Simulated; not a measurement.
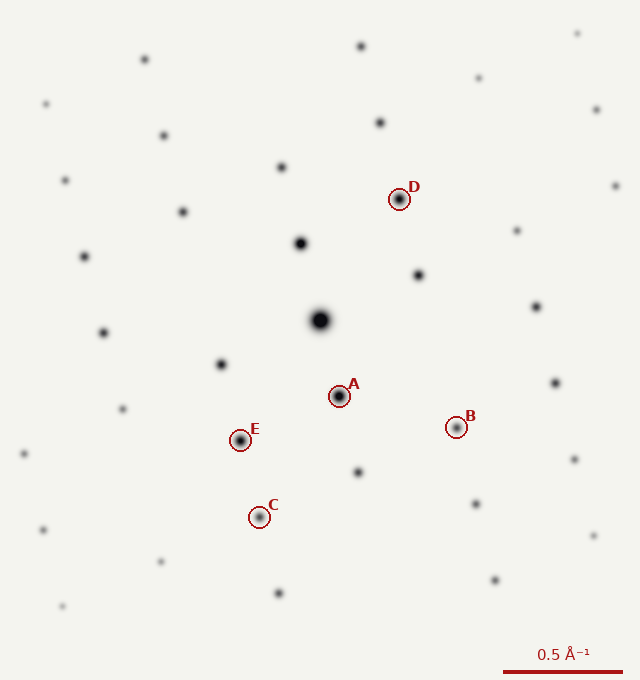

Simulated selected-area electron diffraction pattern (100 kV, kinematic approximation, thin crystal, B = 0.8 Å² for all atoms). The zone axis points towards the electron source and the pattern is seen from the source side.

Crystal: SnO, space group P6_3mc (No. 186), a = 4.15 Å, c = 5.52 Å (hexagonal axes). Structure: coordinates from a relaxation with the program, DFT, PAW plane waves, pbe; the starting structure was generated, so it need not be a known form of this composition.

Spot A is indexed 0 -1 1 and spot B 1 -3 0.

Question: What are the indices of the remaining marked spots?

Answer: C = 4A − B = -1 -1 4 (d = 1.150 Å). D = −3A + B = 1 0 -3 (d = 1.639 Å). E = 3A − B = -1 0 3 (d = 1.639 Å).

Question: Give [uvw].

Answer: The cross product of A and B is parallel to [311]; every spot obeys hu + kv + lw = 0.

The run behind this (4 atoms in its input) took 2.4 min of wall time on 2 threads of Arm Neoverse V1, with a peak memory of 0.42 GiB. The host was shared with other jobs. The program was a development build.
